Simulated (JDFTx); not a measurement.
**Geometry relaxation, with input and output: CuO (part 2 of 2)**

CuO (Pm-3m, 2 atoms in the cell); Kohn-Sham DFT of a periodic cell, PBE, SG15-PBE-1.2, no spin polarisation (JDFTx 1.7.0 (patched build)); cutoff 1360.57 eV, 6×6×6 k-mesh, fermi-dirac of 0.05 eV. The structure was built on a prototype by a generator; it need not be a known phase.

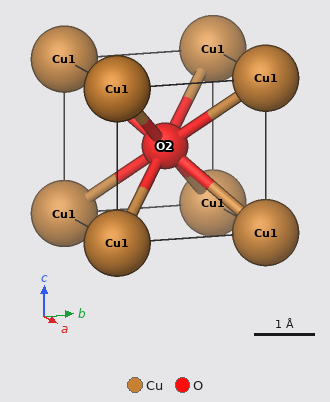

**Figure 1.** The geometry at step 3 of the log (ball-and-stick view of the cell of the calculation, seen slightly off an axis; atoms are numbered from 1 in the order of the input).

Log, continued:
```
-------- Electronic minimization -----------
Will mix electronic density at each iteration.
	FillingsUpdate:  mu: +0.526616298  nElectrons: 25.000000
	FillingsUpdate:  mu: +0.503107319  nElectrons: 25.000000
SCF: Cycle:  0   F: -198.491684322431126   dF: +7.062e-03   |Residual|: 1.253e-01   |deigs|: 2.466e-04
	FillingsUpdate:  mu: +0.521183594  nElectrons: 25.000000
SCF: Cycle:  1   F: -198.490110007538590   dF: +1.574e-03   |Residual|: 8.950e-02   |deigs|: 3.110e-02
	FillingsUpdate:  mu: +0.518033922  nElectrons: 25.000000
SCF: Cycle:  2   F: -198.501908445022025   dF: -1.180e-02   |Residual|: 2.935e-02   |deigs|: 1.415e-02
	FillingsUpdate:  mu: +0.517597134  nElectrons: 25.000000
SCF: Cycle:  3   F: -198.503151193749630   dF: -1.243e-03   |Residual|: 5.220e-03   |deigs|: 3.170e-03
	FillingsUpdate:  mu: +0.517311958  nElectrons: 25.000000
SCF: Cycle:  4   F: -198.503154048081853   dF: -2.854e-06   |Residual|: 6.393e-04   |deigs|: 2.412e-04
	FillingsUpdate:  mu: +0.517294819  nElectrons: 25.000000
SCF: Cycle:  5   F: -198.503154340649843   dF: -2.926e-07   |Residual|: 3.562e-04   |deigs|: 4.437e-05
	FillingsUpdate:  mu: +0.517245333  nElectrons: 25.000000
SCF: Cycle:  6   F: -198.503154407467747   dF: -6.682e-08   |Residual|: 1.752e-04   |deigs|: 7.957e-05
	FillingsUpdate:  mu: +0.517267397  nElectrons: 25.000000
SCF: Cycle:  7   F: -198.503154429288514   dF: -2.182e-08   |Residual|: 4.078e-05   |deigs|: 3.088e-05
	FillingsUpdate:  mu: +0.517267200  nElectrons: 25.000000
SCF: Cycle:  8   F: -198.503154431600933   dF: -2.312e-09   |Residual|: 3.287e-05   |deigs|: 1.678e-06
	FillingsUpdate:  mu: +0.517265111  nElectrons: 25.000000
SCF: Cycle:  9   F: -198.503154432265063   dF: -6.641e-10   |Residual|: 8.621e-06   |deigs|: 3.706e-06
	FillingsUpdate:  mu: +0.517264547  nElectrons: 25.000000
SCF: Cycle: 10   F: -198.503154432401999   dF: -1.369e-10   |Residual|: 3.796e-06   |deigs|: 8.933e-07
SCF: Converged (|Delta E|<1.000000e-09 for 2 iters).

Setting wave functions to eigenvectors of Hamiltonian
# Lattice vectors:
R =
[      4.97673            0            0  ]
[            0      4.97673            0  ]
[            0            0      4.97673  ]
unit cell volume = 123.263

# Strain tensor in Cartesian coordinates:
[    0.0317406            0            0  ]
[            0    0.0317406            0  ]
[            0            0    0.0317406  ]

# Stress tensor in Cartesian coordinates [Eh/a0^3]:
[ -1.46463e-05            0            0  ]
[            0 -1.46463e-05            0  ]
[            0            0 -1.46463e-05  ]

# Ionic positions in cartesian coordinates:
ion Cu   0.000000000025793   0.000000000025793   0.000000000025793 1
ion O   2.488363047434492   2.488363047434492   2.488363047434492 1

# Forces in Cartesian coordinates:
force Cu  -0.000000000000000   0.000000000000000   0.000000000000000 1
force O  -0.000000000000000   0.000000000000000  -0.000000000000000 1

# Energy components:
   Eewald =     -131.5371265743972629
       EH =       59.9061304235218088
     Eloc =     -137.9975300919869028
      Enl =      -62.7877092139741890
      Exc =      -20.9059770731774961
       KE =       94.8203266302766394
-------------------------------------
     Etot =     -198.5018858997374025
       TS =        0.0012685326645891
-------------------------------------
        F =     -198.5031544324019990

LatticeMinimize: Iter:   3  F: -198.503154432401999  |grad|_K:  6.483e-04  alpha:  1.000e+00  linmin: -1.000e+00

-------- Electronic minimization -----------
Will mix electronic density at each iteration.
	FillingsUpdate:  mu: +0.517264547  nElectrons: 25.000000
	FillingsUpdate:  mu: +0.512902091  nElectrons: 25.000000
SCF: Cycle:  0   F: -198.502779854379497   dF: +2.306e-04   |Residual|: 2.273e-02   |deigs|: 8.208e-06
	FillingsUpdate:  mu: +0.516078046  nElectrons: 25.000000
SCF: Cycle:  1   F: -198.502725995514851   dF: +5.386e-05   |Residual|: 1.626e-02   |deigs|: 5.643e-03
	FillingsUpdate:  mu: +0.515696487  nElectrons: 25.000000
[... 5 further cycles ...]
SCF: Cycle:  7   F: -198.503156582980182   dF: -7.269e-10   |Residual|: 3.863e-06   |deigs|: 1.741e-06
	FillingsUpdate:  mu: +0.515577337  nElectrons: 25.000000
SCF: Cycle:  8   F: -198.503156583112627   dF: -1.324e-10   |Residual|: 3.794e-06   |deigs|: 8.162e-07
SCF: Converged (|Delta E|<1.000000e-09 for 2 iters).

Setting wave functions to eigenvectors of Hamiltonian
# Lattice vectors:
R =
[      4.98028            0            0  ]
[            0      4.98028            0  ]
[            0            0      4.98028  ]
unit cell volume = 123.527

# Strain tensor in Cartesian coordinates:
[    0.0324782            0            0  ]
[            0    0.0324782            0  ]
[            0            0    0.0324782  ]

# Stress tensor in Cartesian coordinates [Eh/a0^3]:
[ -2.05561e-06            0            0  ]
[            0 -2.05561e-06            0  ]
[            0            0 -2.05561e-06  ]

# Ionic positions in cartesian coordinates:
ion Cu   0.000000000025812   0.000000000025812   0.000000000025812 1
ion O   2.490141976620782   2.490141976620782   2.490141976620782 1

# Forces in Cartesian coordinates:
force Cu  -0.000000000000000   0.000000000000000  -0.000000000000000 1
force O   0.000000000000000  -0.000000000000000  -0.000000000000000 1

# Energy components:
   Eewald =     -131.4431579429939916
       EH =       59.9639868220256318
     Eloc =     -138.1475728378187853
      Enl =      -62.7872947781808790
      Exc =      -20.9048060226762757
       KE =       94.8169579147191541
-------------------------------------
     Etot =     -198.5018868449251102
       TS =        0.0012697381875233
-------------------------------------
        F =     -198.5031565831126272

LatticeMinimize: Iter:   4  F: -198.503156583112627  |grad|_K:  9.118e-05  alpha:  1.000e+00  linmin: -1.000e+00

-------- Electronic minimization -----------
Will mix electronic density at each iteration.
	FillingsUpdate:  mu: +0.515577337  nElectrons: 25.000000
	FillingsUpdate:  mu: +0.514972208  nElectrons: 25.000000
SCF: Cycle:  0   F: -198.503149565232860   dF: +4.265e-06   |Residual|: 3.134e-03   |deigs|: 2.169e-07
	FillingsUpdate:  mu: +0.515400555  nElectrons: 25.000000
SCF: Cycle:  1   F: -198.503149093012524   dF: +4.722e-07   |Residual|: 2.167e-03   |deigs|: 7.666e-04
	FillingsUpdate:  mu: +0.515360963  nElectrons: 25.000000
[... 3 further cycles ...]
SCF: Cycle:  5   F: -198.503156619565203   dF: -4.257e-10   |Residual|: 7.408e-06   |deigs|: 5.624e-07
	FillingsUpdate:  mu: +0.515344781  nElectrons: 25.000000
SCF: Cycle:  6   F: -198.503156619638617   dF: -7.341e-11   |Residual|: 2.390e-06   |deigs|: 5.078e-07
SCF: Converged (|Delta E|<1.000000e-09 for 2 iters).

Setting wave functions to eigenvectors of Hamiltonian
# Lattice vectors:
R =
[      4.98078            0            0  ]
[            0      4.98078            0  ]
[            0            0      4.98078  ]
unit cell volume = 123.564

# Strain tensor in Cartesian coordinates:
[      0.03258            0            0  ]
[            0      0.03258            0  ]
[            0            0      0.03258  ]

# Stress tensor in Cartesian coordinates [Eh/a0^3]:
[ -3.81904e-07            0            0  ]
[            0 -3.81904e-07            0  ]
[            0            0 -3.81904e-07  ]

# Ionic positions in cartesian coordinates:
ion Cu   0.000000000025814   0.000000000025814   0.000000000025814 1
ion O   2.490387655138606   2.490387655138606   2.490387655138606 1

# Forces in Cartesian coordinates:
force Cu   0.000000000000000   0.000000000000000  -0.000000000000000 1
force O   0.000000000000000  -0.000000000000000   0.000000000000000 1

# Energy components:
   Eewald =     -131.4301909817419585
       EH =       59.9719709397822740
     Eloc =     -138.1682789620292908
      Enl =      -62.7872353288267249
      Exc =      -20.9046443532703847
       KE =       94.8164919706718479
-------------------------------------
     Etot =     -198.5018867154142299
       TS =        0.0012699042243823
-------------------------------------
        F =     -198.5031566196386166

LatticeMinimize: Iter:   5  F: -198.503156619638617  |grad|_K:  1.694e-05  alpha:  1.000e+00  linmin: -1.000e+00

-------- Electronic minimization -----------
Will mix electronic density at each iteration.
	FillingsUpdate:  mu: +0.515344781  nElectrons: 25.000000
	FillingsUpdate:  mu: +0.515232170  nElectrons: 25.000000
SCF: Cycle:  0   F: -198.503156371821888   dF: +1.520e-07   |Residual|: 5.832e-04   |deigs|: 5.683e-08
	FillingsUpdate:  mu: +0.515311078  nElectrons: 25.000000
SCF: Cycle:  1   F: -198.503156349437148   dF: +2.238e-08   |Residual|: 4.106e-04   |deigs|: 1.432e-04
	FillingsUpdate:  mu: +0.515304136  nElectrons: 25.000000
[... 2 further cycles ...]
SCF: Cycle:  4   F: -198.503156619490369   dF: -1.320e-10   |Residual|: 1.740e-06   |deigs|: 1.013e-06
	FillingsUpdate:  mu: +0.515301327  nElectrons: 25.000000
SCF: Cycle:  5   F: -198.503156619496622   dF: -6.253e-12   |Residual|: 1.137e-06   |deigs|: 8.256e-08
SCF: Converged (|Delta E|<1.000000e-09 for 2 iters).

Setting wave functions to eigenvectors of Hamiltonian
LatticeMinimize: 	Wolfe criterion not satisfied: alpha: 1  (E-E0)/|gdotd0|: 0.054928  gdotd/gdotd0: -0.422856 (taking cubic step)

-------- Electronic minimization -----------
Will mix electronic density at each iteration.
	FillingsUpdate:  mu: +0.515301327  nElectrons: 25.000000
	FillingsUpdate:  mu: +0.515372412  nElectrons: 25.000000
SCF: Cycle:  0   F: -198.503156527466217   dF: +5.400e-08   |Residual|: 3.587e-04   |deigs|: 4.724e-08
	FillingsUpdate:  mu: +0.515325616  nElectrons: 25.000000
SCF: Cycle:  1   F: -198.503156515198555   dF: +1.227e-08   |Residual|: 2.561e-04   |deigs|: 8.708e-05
	FillingsUpdate:  mu: +0.515327972  nElectrons: 25.000000
[... 5 further cycles ...]
SCF: Cycle:  7   F: -198.503156619855645   dF: -5.343e-12   |Residual|: 1.353e-07   |deigs|: 2.007e-07
	FillingsUpdate:  mu: +0.515328672  nElectrons: 25.000000
SCF: Cycle:  8   F: -198.503156619857293   dF: -1.648e-12   |Residual|: 4.158e-08   |deigs|: 1.075e-07
SCF: Converged (|Delta E|<1.000000e-09 for 2 iters).

Setting wave functions to eigenvectors of Hamiltonian
# Lattice vectors:
R =
[      4.98081            0            0  ]
[            0      4.98081            0  ]
[            0            0      4.98081  ]
unit cell volume = 123.566

# Strain tensor in Cartesian coordinates:
[    0.0325869            0            0  ]
[            0    0.0325869            0  ]
[            0            0    0.0325869  ]

# Stress tensor in Cartesian coordinates [Eh/a0^3]:
[ -1.80782e-08            0            0  ]
[            0 -1.80782e-08            0  ]
[            0            0 -1.80782e-08  ]

# Ionic positions in cartesian coordinates:
ion Cu   0.000000000025815   0.000000000025815   0.000000000025815 1
ion O   2.490404321602669   2.490404321602669   2.490404321602669 1

# Forces in Cartesian coordinates:
force Cu   0.000000000000000   0.000000000000000  -0.000000000000000 1
force O  -0.000000000000000  -0.000000000000000  -0.000000000000000 1

# Energy components:
   Eewald =     -131.4293114151051896
       EH =       59.9725360957335312
     Eloc =     -138.1697084862072131
      Enl =      -62.7872428028696135
      Exc =      -20.9046356339454533
       KE =       94.8164755355739715
-------------------------------------
     Etot =     -198.5018867068199881
       TS =        0.0012699130372955
-------------------------------------
        F =     -198.5031566198572932

LatticeMinimize: Iter:   6  F: -198.503156619857293  |grad|_K:  8.021e-07  alpha:  3.665e-01  linmin: -1.000e+00
LatticeMinimize: Converged (|Delta F|<1.000000e-06 for 2 iters).

Dumping 'run.eigStats' ...
	eMin: -3.601878 at state 0 ( [ +0.000000 +0.000000 +0.000000 ] spin 0 )
	HOMO: +0.514671 at state 11 ( [ +0.166667 +0.166667 +0.333333 ] spin 0 )
	mu  : +0.515329
	LUMO: +0.515400 at state 5 ( [ +0.000000 +0.166667 +0.333333 ] spin 0 )
	eMax: +1.452752 at state 8 ( [ +0.000000 +0.333333 +0.500000 ] spin 0 )
	HOMO-LUMO gap: +0.000729
	Optical gap  : +0.021013 at state 18 ( [ +0.333333 +0.500000 +0.500000 ] spin 0 )
Done!
```

Trajectory as extended XYZ (Å, eV, eV/Å), 7 frames, from step=0 to step=6:
```
2
Lattice="2.5525 0.0000 0.0000 0.0000 2.5525 0.0000 0.0000 0.0000 2.5525" Properties=species:S:1:pos:R:3:forces:R:3 step=0 energy=-5401.44696
Cu    0.0000    0.0000    0.0000    0.0000   0.0000   0.0000
O     1.2763    1.2763    1.2763    0.0000   0.0000   0.0000
2
Lattice="2.5612 0.0000 0.0000 0.0000 2.5612 0.0000 0.0000 0.0000 2.5612" Properties=species:S:1:pos:R:3:forces:R:3 step=1 energy=-5401.46759
Cu    0.0000    0.0000    0.0000    0.0000   0.0000   0.0000
O     1.2806    1.2806    1.2806    0.0000   0.0000   0.0000
2
Lattice="2.6232 0.0000 0.0000 0.0000 2.6232 0.0000 0.0000 0.0000 2.6232" Properties=species:S:1:pos:R:3:forces:R:3 step=2 energy=-5401.54405
Cu    0.0000    0.0000    0.0000    0.0000   0.0000   0.0000
O     1.3116    1.3116    1.3116    0.0000   0.0000   0.0000
2
Lattice="2.6336 0.0000 0.0000 0.0000 2.6336 0.0000 0.0000 0.0000 2.6336" Properties=species:S:1:pos:R:3:forces:R:3 step=3 energy=-5401.54601
Cu    0.0000    0.0000    0.0000    0.0000   0.0000   0.0000
O     1.3168    1.3168    1.3168    0.0000   0.0000   0.0000
2
Lattice="2.6355 0.0000 0.0000 0.0000 2.6355 0.0000 0.0000 0.0000 2.6355" Properties=species:S:1:pos:R:3:forces:R:3 step=4 energy=-5401.54606
Cu    0.0000    0.0000    0.0000    0.0000   0.0000   0.0000
O     1.3177    1.3177    1.3177    0.0000   0.0000   0.0000
2
Lattice="2.6357 0.0000 0.0000 0.0000 2.6357 0.0000 0.0000 0.0000 2.6357" Properties=species:S:1:pos:R:3:forces:R:3 step=5 energy=-5401.54607
Cu    0.0000    0.0000    0.0000    0.0000   0.0000   0.0000
O     1.3179    1.3179    1.3179    0.0000   0.0000   0.0000
2
Lattice="2.6357 0.0000 0.0000 0.0000 2.6357 0.0000 0.0000 0.0000 2.6357" Properties=species:S:1:pos:R:3:forces:R:3 step=6 energy=-5401.54607
Cu    0.0000    0.0000    0.0000    0.0000   0.0000   0.0000
O     1.3179    1.3179    1.3179    0.0000   0.0000   0.0000
```

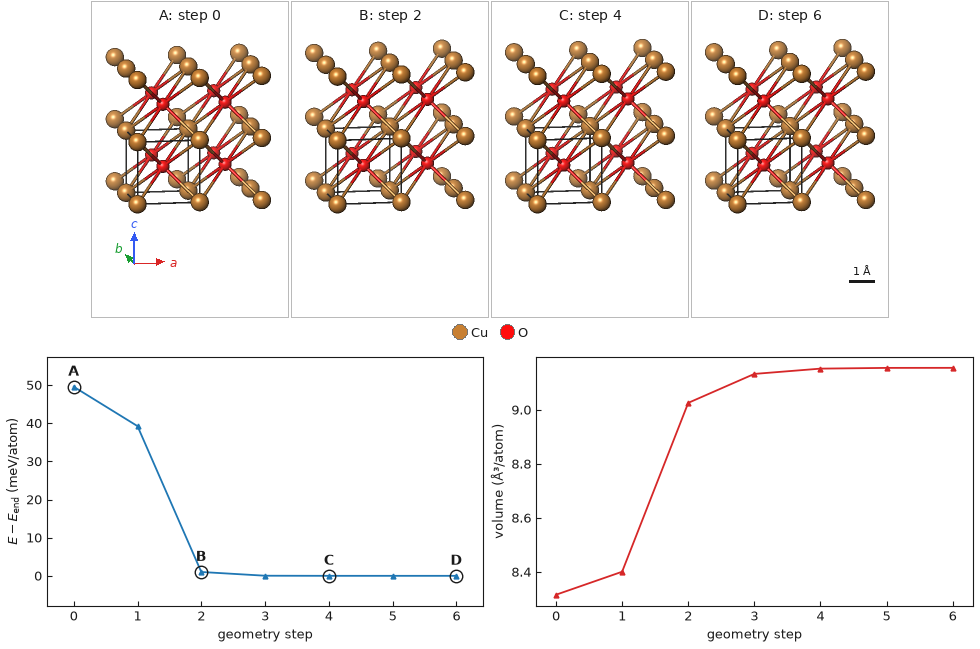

**Figure 2.** Frames of the relaxation (ball-and-stick view of the cell of the calculation, repeated 2 × 2 × 2, seen slightly off an axis) above the curves, on which the letters mark them (steps are counted from 0).

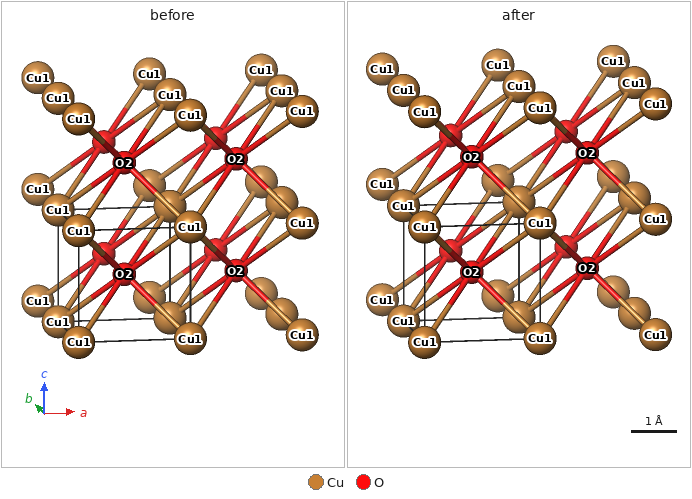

**Figure 3.** Before (left) and after (right) the relaxation, at one scale (ball-and-stick view of the cell of the calculation, repeated 2 × 2 × 2, seen slightly off an axis). The energy falls by 49.6 meV per atom in 6 geometry steps. All forces vanish by symmetry, so only the cell relaxes. No atom moves by more than 0.005 Å relative to the cell. Cell: a = b = c 2.553 → 2.636 Å (+3.3 %). Volume +10.1 %. Among the contacts that change: Cu1–O2 2.211 → 2.283 Å. The space group stays Pm-3m (No. 221). (Atoms are counted from 1 in the order of the input.)

This output came from the following input.

Input:
```
lattice \
    4.8236215721     0.0000000000     0.0000000000 \
    0.0000000000     4.8236215721     0.0000000000 \
    0.0000000000     0.0000000000     4.8236215721
coords-type Cartesian
ion Cu     0.0000000000     0.0000000000     0.0000000000 1
ion O      2.4118107861     2.4118107861     2.4118107861 1

ion-species pseudo/Cu.upf
ion-species pseudo/O.upf
elec-cutoff 50 400
elec-ex-corr gga-PBE
kpoint-folding 6 6 6
elec-smearing Fermi 0.0018374661
elec-n-bands 19
electronic-SCF nIterations 100 energyDiffThreshold 1e-09
electronic-minimize nIterations 30 energyDiffThreshold 1e-7
forces-output-coords Cartesian
lattice-minimize nIterations 40 energyDiffThreshold 1e-6

dump-name run.$VAR
dump End Ecomponents EigStats BandEigs Kpoints Forces Stress ElecDensity KEdensity
```

Run as:
```bash
jdftx -c 1 -i CuO.in -o CuO.out
```

Summary:

```json
{"quantity": "outcome", "value": "converged"}
{"quantity": "space group (tolerance 0.01 Å)", "value": "Pm-3m (221)"}
{"quantity": "electrons treated", "value": "25"}
{"quantity": "free energy", "value": "−5401.5461 eV"}
{"quantity": "Fermi energy", "value": "14.023 eV"}
{"quantity": "gap on the k-point mesh", "value": "none (metallic)"}
{"quantity": "pressure", "value": "0.00 GPa"}
{"quantity": "final volume", "value": "18.31 Å³"}
{"quantity": "largest force (length of the vector) at the end", "value": "under 0.001 eV/Å"}
{"quantity": "final cell", "value": "a = 2.636 Å, b = 2.636 Å, c = 2.636 Å, α = 90.00°, β = 90.00°, γ = 90.00°"}
{"quantity": "hardware", "value": "1 thread of Arm Neoverse V1, 24 GiB of memory available, shared host"}
```

Notes:

Points of doubt noted for this run: coarse mesh. The run has no spin polarisation, so a magnetic state may lie lower.
